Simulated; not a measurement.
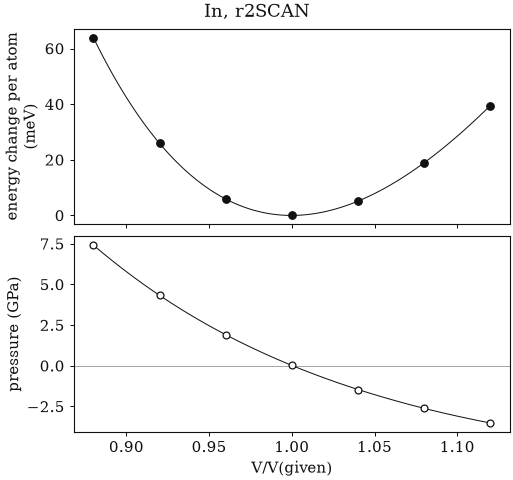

The figure shows the energy change per atom and pressure against V/V(given) for In, space group C2/m (No. 12).

Starting cell:
```xyz
1
Lattice="-1.6191 1.6612 2.5248 1.6612 -1.6191 2.5248 1.5669 1.5669 -2.4971" Properties=species:S:1:pos:R:3 pbc="T T T"
In    0.0000    0.0000    0.0000
```

Computed with an electronic-structure code: plane-wave DFT, scalar-relativistic PAW made under PBE with cores redone for the functional, no dispersion; the given relaxed cell is scaled uniformly, energy at zero smearing counts from the unscaled cell, pressure at the given Fermi-Dirac smearing is positive in compression. Level: r2SCAN, no spin polarisation.

- wave cutoff: 500 eV
- smearing width: 0.1 eV
- k mesh: 19×19×23

V(given) is 26.30 Å³/atom.

**Give the fitted equation-of-state parameters.**

A third-order Birch–Murnaghan fit gives V0 = 26.29 Å³/atom, B0 = 41.9 GPa and B′ = 5.1.

**What does the pressure do across the range?**

It falls from 7.42 GPa at V/V(given) 0.88 to −3.52 GPa at 1.12, and changes sign near 1.00.

The computed values:

```
V/V(given)  energy change per atom (meV)  pressure (GPa)
      0.88                         63.94            7.42
      0.92                         25.93            4.33
      0.96                          5.91            1.91
      1.00                          0.00            0.02
      1.04                          5.15           -1.46
      1.08                         18.97           -2.62
      1.12                         39.52           -3.52
```

Cost: 7 timed runs behind this (r2SCAN equation of state) needed 78 s to 2.4 min of wall time each (median 89 s), on one thread (processor not recorded). The program was a development build.
